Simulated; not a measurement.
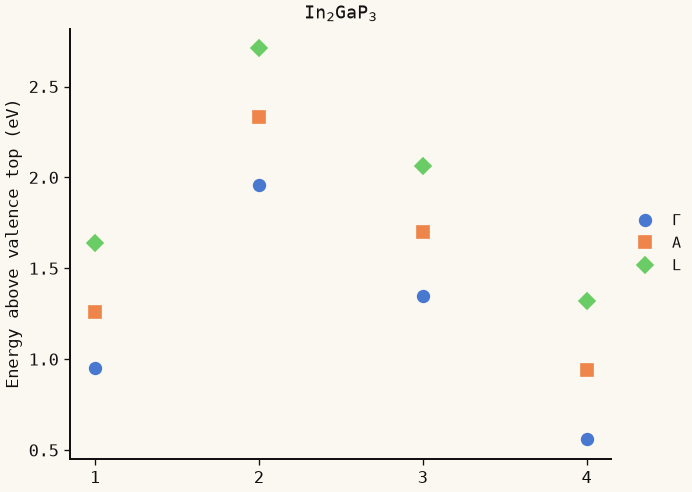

Lowest conduction level at each named k point, counted from the valence-band top at Γ, by several methods on one cell of In$_{2}$GaP$_{3}$ (ordered alloy on zincblende lattice), space group P3m1, 6 atoms in the cell, relaxed with r2SCAN; a = 4.071 Å, c = 10.000 Å (hexagonal axes). All runs are without spin-orbit coupling and carry no moments.

### Which column is which method? They are PBE, HSE06, PBE0 and r2SCAN.

1 is r2SCAN; 2 is PBE0; 3 is HSE06; 4 is PBE.

| method | program | Γ (eV) | A (eV) | L (eV) |
| --- | --- | --- | --- | --- |
| PBE | unnamed code | 0.56 | 0.94 | 1.32 |
| r2SCAN | unnamed code | 0.95 | 1.26 | 1.64 |
| HSE06 | unnamed code | 1.35 | 1.70 | 2.06 |
| PBE0 | unnamed code | 1.96 | 2.33 | 2.71 |

### Does HSE06 shift these levels rigidly from PBE?

The shifts are +0.79 eV at Γ, +0.76 eV at A and +0.74 eV at L, and at points that aren't plotted +0.63 eV (M), +0.73 eV (K) and +0.88 eV (H): over the named points that both runs hold, a spread of 0.25 eV on a mean of 0.76 eV, so one shift describes them only roughly.

Settings. PBE: built-in PAW set, 12×12×4 k mesh, 420 eV cutoff, Fermi-Dirac smearing of 0.02 eV. r2SCAN: built-in PAW set, 12×12×4 k mesh, 500 eV cutoff, fixed occupations. HSE06: built-in PAW set, 6×6×2 k mesh, 420 eV cutoff, fixed occupations. PBE0: built-in PAW set, 6×6×2 k mesh, 420 eV cutoff, fixed occupations.

Spin-orbit coupling is left out, which matters for In. The cell was built by a generator and needn't be a form met in nature. r2SCAN, HSE06 and PBE0: the PAW data sets were made with another functional. LDA, GGA and most meta-GGA functionals understate gaps. HSE06 and PBE0: the k mesh is thin for exact exchange.

Wall-clock times with 6 atoms in the input: PBE band structure, 16 s; r2SCAN single point, 22 s; HSE06 single point, 1.8 min; PBE0 single point, 1.9 min. They ran on 4 threads of Arm Neoverse V2. Launch command: `dft run input.yaml --threads 4 --pin off --max-ram 6451MiB --backend cpu --events-out ev --progress --plain --runs-dir out`. This isn't a like-for-like benchmark. The hosts were shared, and the program was a development build.
